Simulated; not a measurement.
## CdSe: GW calculation

The run: GW calculation of CdSe (F-43m, 2 atoms in the cell). Method and program: DFT, HSE06, plane waves, PAW, no spin polarisation (unnamed code).

The structure was built on a prototype by a generator. The geometry comes from this level: r2SCAN. It belongs to a series of runs on one base structure; here: G0W0 settings.

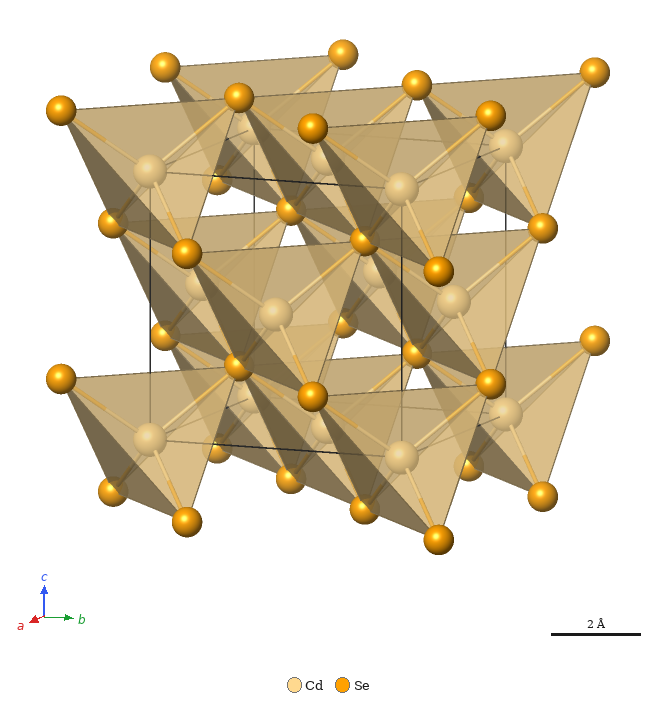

**Figure 1.** The structure as given in the input (polyhedral view of the cell 4 times as large as that of the calculation, set on its symmetry axes, seen slightly off an axis; polyhedra are completed across the faces of the cell).

## Input
```yaml
crystal:
  lattice:
    - [0.0, 3.0677809647, 3.0677809647]
    - [3.0677809647, 0.0, 3.0677809647]
    - [3.0677809647, 3.0677809647, 0.0]
  atoms:
    - { symbol: Cd, position: [0.0, 0.0, 0.0] }
    - { symbol: Se, position: [0.25, 0.25, 0.25] }
kpoints:
  mp_grid: { grid: [4, 4, 4] }
hamiltonian:
  xc: hse06
scf:
  occupations: { method: fixed }
gw:
  n_empty_bands: 150
  ecut_chi: 100
  qp_bands: [v1, c1]
  qp_kpoints: band_edges
  screening: { model: contour_deformation }
```

Launched with:
```bash
dft run input.yaml --threads 4 --pin off --max-ram 3686MiB --backend cpu --events-out ev --progress --plain --runs-dir out
```

## The program's output
```
Engine: dft, aarch64-unknown-linux-gnu
Pseudopotentials: kind: paw
Pseudopotential: Cd, paw, valence charge 20, recommended cutoff 420 eV (normal), Cd.paw
Pseudopotential: Se, paw, valence charge 16, recommended cutoff 420 eV (normal), Se.paw
Functional definition: HSE06
  parameter a = 0.25
  parameter omega = 0.11/bohr
  exchange = pbe_x - a*pbe_x_sr(omega) + a*exact_x_sr(omega)
  correlation = pbe_c
davidson cushion auto → on  (no smearing: the cushion is to keep the highest requested band from converging to the state above it; pin scf.eigensolver.cushion to override)
Crystal: 2 atoms, lattice volume = 57.743 Å³
Basis set: ecut = 420 eV, 1139 PW (Γ)
Bands: 22, of which v1, the nominal top of the filled ones, is band 18 counted from 1 (17 counted from 0)
Symmetry: 24 space group operations
Space group: F-43m (ITA 216), of the structure as read, at distance tolerance 3.9e-5 Å
k-points: 8 of 64 (time reversal used)
Non-local potential: Cd, projectors of the file, l = 0: 3, l = 1: 2, l = 2: 2, l = 3: 1
Non-local potential: Se, projectors of the file, l = 0: 2, l = 1: 2, l = 2: 3, l = 3: 1
PAW form: soft (Blöchl's): semilocal exchange-correlation on the pseudo side does not see the compensation charge
PAW frozen core: Cd, regenerated for the run's functional, and the local potential with it (the file was generated under x = pbe(κ = 0.804, μ = 0.2195149727645171), c = pbe(β = 0.06672455060314922))
PAW frozen core: Se, regenerated for the run's functional, and the local potential with it (the file was generated under x = pbe(κ = 0.804, μ = 0.2195149727645171), c = pbe(β = 0.06672455060314922))
PAW one-centre angular grid: Cd, 590 points (default); XC on 64 Gauss nodes
PAW one-centre angular grid: Se, 590 points (default); XC on 64 Gauss nodes
Initial density: superposition of atomic densities (neutral atoms: chi_scale 0, normalization atom), corrected by the library's trained network
Initial wavefunctions: pseudopotential atomic-orbital guess
Functional: x = pbe(κ = 0.804, μ = 0.2195149727645171), c = pbe(β = 0.06672455060314922), warm-up for x = pbe(κ = 0.804, μ = 0.2195149727645171) + 0.25 (exact − pbe) at short range (hse, ω = 0.20786987370883472 Å⁻¹), c = pbe(β = 0.06672455060314922); HSE06 as pw.x's `hse` composes it (authors' and Libxc's form: `xc: wpbeh`)
SCF iter   1: F=—  HF=-13724.740966 eV  |F-HF|=—  |Δ(HF+E_count)|=         —  Δρ=8.27e-4  dr2=2.91e-4  ethr=1.77e-3  ⟨swp⟩=7.6  Hψ=758  notcnv=0
preconditioner: auto → none  [insulator: Δε(μ)=0.539 eV  Ē_g=11.999 eV  n_scr=14 (ndim 8)  ℏωp=20.7 eV  f_vac=0.214]
iter 2 solved again at ethr=4.19e-8 eV; its pass at ethr=8.07e-7 eV (dr2=1.51e-5 eV) is discarded
SCF iter   2: F=-13724.741117 eV  HF=-13724.741078 eV  |F-HF|=3.88e-5  |Δ(HF+E_count)|=   1.12e-4  Δρ=2.01e-4  dr2=1.51e-5  ethr=4.19e-8  ⟨swp⟩=2.0  Hψ=1076  notcnv=0
SCF 1 stopped early in 2 iterations: F = -13724.741117 eV  dr2 = 1.51e-5
  greatest PAW one-centre occupation: 1.000 electrons in one spin orbital (limit 2), on the Cd atom at site 0 (counted from 0), in its partial waves of l = 0
Initial density: handed on by an earlier stage of this run
Initial wavefunctions: those handed on with the density
Functional: x = pbe(κ = 0.804, μ = 0.2195149727645171) + 0.25 (exact − pbe) at short range (hse, ω = 0.20786987370883472 Å⁻¹), c = pbe(β = 0.06672455060314922); HSE06 as pw.x's `hse` composes it (authors' and Libxc's form: `xc: wpbeh`)
Exchange kernel: α = 0.2500, screened, ω = 0.2079 Å⁻¹, Wigner–Seitz truncation, v(0) = 1036.1175 eV·Å³, q-mesh 4×4×4, nearest image of the exchange supercell L = 17.35 Å, pair-density grid 18×18×18, without the augmentation charges, whose exchange is taken in its separable form by FFT convolution over the k-point mesh (sized by the pseudopotential files, 24×24×24 at the most), smooth part of the exact exchange by density-matrix convolution
Frozen-core exchange: fock
SCF iter   1: F=—  HF=-13730.102380 eV  |F-HF|=—  |Δ(HF+E_count)|=         —  Δρ=6.26e-3  dr2=1.85e-2  ethr=4.18e-7  ⟨swp⟩=6.8  Hψ=837  notcnv=0
preconditioner: auto → none  [insulator: Δε(μ)=1.457 eV  Ē_g=13.948 eV  n_scr=14 (ndim 8)  ℏωp=20.7 eV  f_vac=0.214]
SCF iter   2: F=—  HF=-13730.093514 eV  |F-HF|=—  |Δ(HF+E_count)|=   8.87e-3  Δρ=2.37e-3  dr2=1.90e-3  ethr=4.18e-7  ⟨swp⟩=4.0  Hψ=712  notcnv=0
SCF iter   3: F=—  HF=-13730.101889 eV  |F-HF|=—  |Δ(HF+E_count)|=   8.38e-3  Δρ=1.56e-3  dr2=8.18e-4  ethr=4.18e-7  ⟨swp⟩=4.0  Hψ=671  notcnv=0
SCF iter   4: F=—  HF=-13730.101756 eV  |F-HF|=—  |Δ(HF+E_count)|=   1.33e-4  Δρ=5.14e-4  dr2=9.93e-5  ethr=4.18e-7  ⟨swp⟩=3.0  Hψ=532  notcnv=0
SCF iter   5: F=—  HF=-13730.101753 eV  |F-HF|=—  |Δ(HF+E_count)|=   3.60e-6  Δρ=1.48e-5  dr2=1.89e-5  ethr=1.95e-7  ⟨swp⟩=2.1  Hψ=393  notcnv=0
SCF iter   6: F=—  HF=-13730.101897 eV  |F-HF|=—  |Δ(HF+E_count)|=   1.44e-4  Δρ=1.38e-4  dr2=1.00e-5  ethr=2.25e-10  ⟨swp⟩=5.0  Hψ=792  notcnv=0
SCF iter   7: F=-13730.101894 eV  HF=-13730.101894 eV  |F-HF|=7.71e-9  |Δ(HF+E_count)|=   3.48e-6  Δρ=1.34e-5  dr2=4.78e-7  ethr=2.25e-10  ⟨swp⟩=4.0  Hψ=674  notcnv=0
SCF 2 stopped early in 7 iterations: F = -13730.101894 eV  dr2 = 4.78e-7
  greatest PAW one-centre occupation: 1.001 electrons in one spin orbital (limit 2), on the Cd atom at site 0 (counted from 0), in its partial waves of l = 1
hybrid outer 1: dexx = +9.768e-3 eV, tail = 6.14e-5 eV
Exchange kernel: α = 0.2500, screened, ω = 0.2079 Å⁻¹, Wigner–Seitz truncation, v(0) = 1036.1175 eV·Å³, q-mesh 4×4×4, nearest image of the exchange supercell L = 17.35 Å, pair-density grid 18×18×18, without the augmentation charges, whose exchange is taken in its separable form by FFT convolution over the k-point mesh (sized by the pseudopotential files, 24×24×24 at the most), smooth part of the exact exchange by density-matrix convolution
Frozen-core exchange: fock
SCF iter   1: F=—  HF=-13730.102122 eV  |F-HF|=—  |Δ(HF+E_count)|=         —  Δρ=4.97e-5  dr2=4.32e-7  ethr=8.53e-7  ⟨swp⟩=2.9  Hψ=405  notcnv=0
preconditioner: auto → none  [insulator: Δε(μ)=1.498 eV  Ē_g=13.891 eV  n_scr=14 (ndim 8)  ℏωp=20.7 eV  f_vac=0.216]
SCF iter   2: F=—  HF=-13730.102122 eV  |F-HF|=—  |Δ(HF+E_count)|=   4.12e-7  Δρ=1.66e-5  dr2=8.13e-8  ethr=1.08e-9  ⟨swp⟩=4.0  Hψ=665  notcnv=0
SCF iter   3: F=-13730.102122 eV  HF=-13730.102122 eV  |F-HF|=2.58e-9  |Δ(HF+E_count)|=   1.12e-8  Δρ=9.34e-6  dr2=4.47e-8  ethr=1.32e-10  ⟨swp⟩=3.0  Hψ=494  notcnv=0
SCF 3 converged in 3 iterations: F = -13730.102122 eV  dr2 = 4.47e-8
```

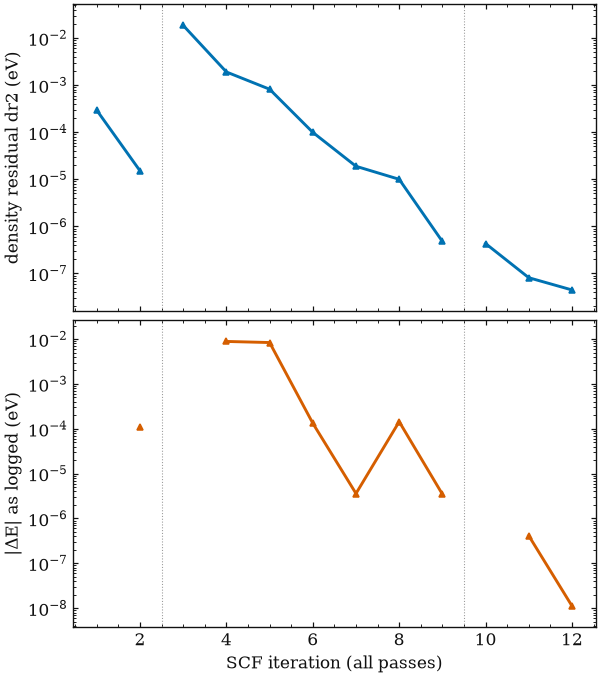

**Figure 2.** Convergence of the self-consistent field: density residual dr2 and size of the energy change against the SCF iteration. The run starts with a semilocal functional; after that each stretch between dotted lines is one SCF of the hybrid functional between two exact rebuilds of the exchange operator by the outer loop. Early passes are stopped at a loose threshold. The passes take 2, 7 and 3 iterations.

```
hybrid outer 2: dexx = +3.709e-7 eV, tail = 1.58e-7 eV, Δε = 2.11e-3 eV (about 1.69e-4 eV left of the loop's levels)
NSCF: frozen V_eff on 8 k-points
Exchange-term sweep: 0 of 8 (spin, k) points
Exchange-term sweep: 1 of 8 (spin, k) points
Exchange-term sweep: 2 of 8 (spin, k) points
Exchange-term sweep: 3 of 8 (spin, k) points
Exchange-term sweep: 4 of 8 (spin, k) points
Exchange-term sweep: 5 of 8 (spin, k) points
Exchange-term sweep: 6 of 8 (spin, k) points
Exchange-term sweep: 7 of 8 (spin, k) points
Exchange-term sweep: 8 of 8 (spin, k) points
G₀W₀ screening: q 1/8
G₀W₀ screening: q 2/8 (q-point 5)
G₀W₀ screening: q 3/8 (q-point 6)
G₀W₀ screening: q 4/8 (q-point 2)
G₀W₀ screening: q 5/8 (q-point 4)
G₀W₀ screening: q 6/8 (q-point 8)
G₀W₀ screening: q 7/8 (q-point 3)
G₀W₀ screening: q 8/8 (q-point 7)
G₀W₀ self-energy: k 1/4
G₀W₀ self-energy: k 2/4
G₀W₀ self-energy: k 3/4
G₀W₀ self-energy: k 4/4
NSCF: frozen V_eff on 1 k-points
hybrid SCF converged: 2 outer / 10 inner (+2 warm-up), last move |dexx| = 3.71e-7 eV, tail = 1.58e-7 eV
Stability not checked: this state was not tested for a lower state beside it, because the functional holds exact exchange (a hybrid, or Hartree-Fock), whose exchange loop this test does not read (fock_operator; see scf.lower_state_search)
Free energy (F): -13730.102122 eV
Frozen-core exchange: fock
Harris-Foulkes:  -13730.102122 eV  (|F-HF|=2.58e-9)
Internal energy: -13730.102122 eV  (E = F + TS)
E sigma→0 (E₀):  -13730.102122 eV
Fermi energy:    6.541960 eV
--- Per-component energies (eV) ---
  E_band       = -1005.497631
  E_kinetic    = 623.777130
  E_local      = -6441.157707  (includes V_loc(G=0)·N_el)
  E_nonlocal   = -562.012085
  E_hartree    = 3062.742811
  E_xc         = -224.542227
  E_vxc        = -253.825514  (∫ρ·V_xc dr)
  E_exx        = -156.605148  (= α·E_x^exact, valence–valence)
  E_paw        = -5898.993860  (= ΣΔE_a)
  E_vpaw       = -184.551480  (= ΣTr[D̂ρ^β])
  E_aug_tail   = -0.000612  (compensation charges beyond the density's cutoff)
  E_ewald      = -4131.637439
  E_core_change = -1.672985  (= ΣΔE_core)
  E_smearing   = -0.000000  (= −TS)
  E_closure    = -0.000000  (closes the sum)
  Σ components = -13730.102122   (vs F -13730.102122, Δ=-1.82e-12)
--- Band table (eV; the first three rows and the last of 8) ---
  k-point 0: bands = ["-100.1733", "-59.9023", "-59.9023", "-59.9023", "-43.6188", "-43.6188", "-43.6188", "-43.6151", "-43.6151", "-6.9758", "-2.5732", "-2.5732", "-2.5732", "-2.2239", "-2.2239", "6.5420", "6.5420", "6.5420", "8.0406", "13.5075"]
  k-point 1: bands = ["-100.1733", "-59.9023", "-59.9023", "-59.9022", "-43.6188", "-43.6188", "-43.6188", "-43.6151", "-43.6151", "-6.7866", "-2.5230", "-2.5230", "-2.3436", "-2.2224", "-2.2224", "3.8417", "6.1358", "6.1358", "9.7544", "13.4806"]
  k-point 2: bands = ["-100.1734", "-59.9023", "-59.9023", "-59.9022", "-43.6188", "-43.6188", "-43.6188", "-43.6150", "-43.6150", "-6.5978", "-2.4858", "-2.4858", "-2.2051", "-2.2051", "-1.9043", "2.0319", "5.7813", "5.7813", "9.8820", "13.9952"]
  k-point 7: bands = ["-100.1733", "-59.9024", "-59.9023", "-59.9021", "-43.6188", "-43.6188", "-43.6188", "-43.6151", "-43.6150", "-6.4825", "-2.4018", "-2.3930", "-2.2592", "-2.2179", "-1.7069", "2.4685", "4.2368", "4.3239", "12.6266", "12.6523"]
  guard bands above this table: 2 of the run's 22 bands. The solve was not asked for them (output.publish_guard_bands: true or output.eigenvalues: true publishes all)
--- G₀W₀: contour deformation, 7 samples at zero and on the imaginary axis and 2 off it, 64 q-points, 150 empty bands' worth ---
  eigenvalues of the whole cell's RPA ε∞ on this k-mesh (on a slab, of 1 + 4πα/V) = 8.1117, 8.1117, 8.1117; static W/v taken at q = 0 is 0.123279
  bands read: the sum over 168 bands ends inside a degenerate multiplet in 3 slots, whose members it reads at an even weight; the widest, k=0: bands 168 to 170 (counted from 1) at 1/3 each
  gw.qp_kpoints: band_edges: 4 of 8 stored k-points solved, in 1 pass; an edge of the gap read off the rows below is read off those points alone
    valence top: of the k-points left out ik 5 came nearest to being solved in a further pass, in band 18 (counted from 1, as in the quasiparticle table): it holds the edge there only if its correction is more favourable than any solved in that band by at least 0.784 eV; those differ by 0.096 eV
    conduction bottom: of the k-points left out ik 3 came nearest to being solved in a further pass, in band 19 (counted from 1, as in the quasiparticle table): it holds the edge there only if its correction is more favourable than any solved in that band by at least 2.555 eV; those differ by 0.179 eV
    ik  band        ε_KS         Σx   Σc(E_QP)       V_xc       Z   E_QP_lin       E_QP  E_QP is
     0    18      6.5420   -19.5348     1.8451   -17.5005  0.7671     6.3517     6.3528  root
     0    19      8.0406    -8.3737    -3.5762   -11.9774  0.7959     8.0681     8.0681  root
     1    18      6.1358   -18.9709     1.8998   -16.8558  0.7646     5.9192     5.9206  root
     1    19      9.7544    -8.3816    -3.7148   -12.1598  0.7893     9.8179     9.8178  root
     2    18      5.7813   -18.5336     1.9675   -16.3304  0.7618     5.5439     5.5456  root
     2    19      9.8820    -7.7786    -3.7880   -11.6263  0.7925     9.9417     9.9416  root
     6    18      4.6557   -17.1790     2.1737   -14.7202  0.7510     4.3679     4.3707  root
     6    19     10.5326    -5.6577    -3.5082    -9.0502  0.7989    10.4172    10.4169  root
```

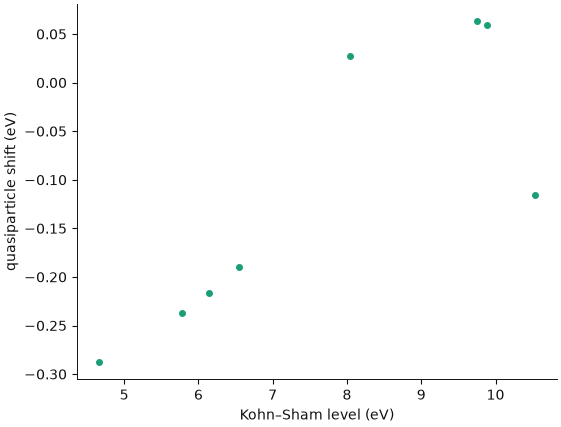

**Figure 3.** Quasiparticle corrections (linearised) against the Kohn–Sham levels, for the bands and k-points computed. On this mesh the gap goes from 1.50 to 1.72 eV.

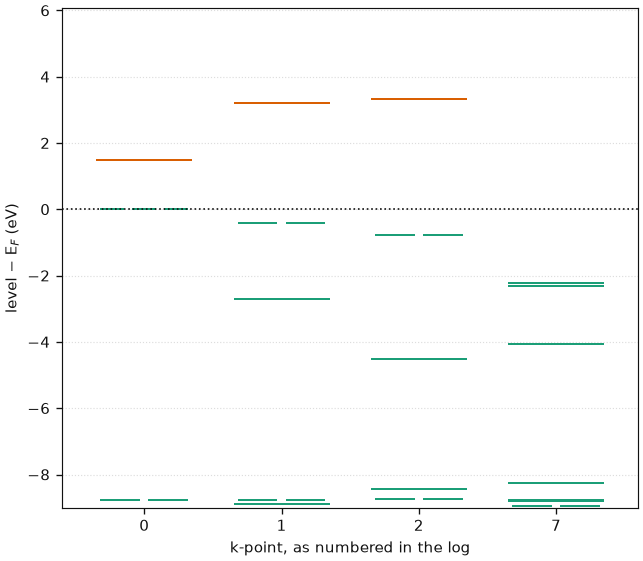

**Figure 4.** Kohn–Sham levels near the Fermi level (dotted) at the few k-points that the log prints; levels within 0.02 eV of each other stand side by side. Among these points the highest filled and lowest empty levels are 1.50 eV apart, which is the gap on the mesh.

## Key numbers

- outcome: converged
- space group (tolerance 0.01 Å): F-43m (216)
- electrons treated: 36
- free energy: −13730.1021 eV
- Fermi energy: 6.542 eV
- gap on the k-point mesh: 1.50 eV
- quasiparticle gap on the mesh: 1.72 eV
- hardware: 4 threads of Arm Neoverse N1, 16 GiB of memory available, shared host
- wall time: 62 s (CPU time 2.8 min)
- peak memory: 0.87 GiB

## Notes

Settings noted for this run: G0W0 settings. The GW levels are not extrapolated in basis or mesh.
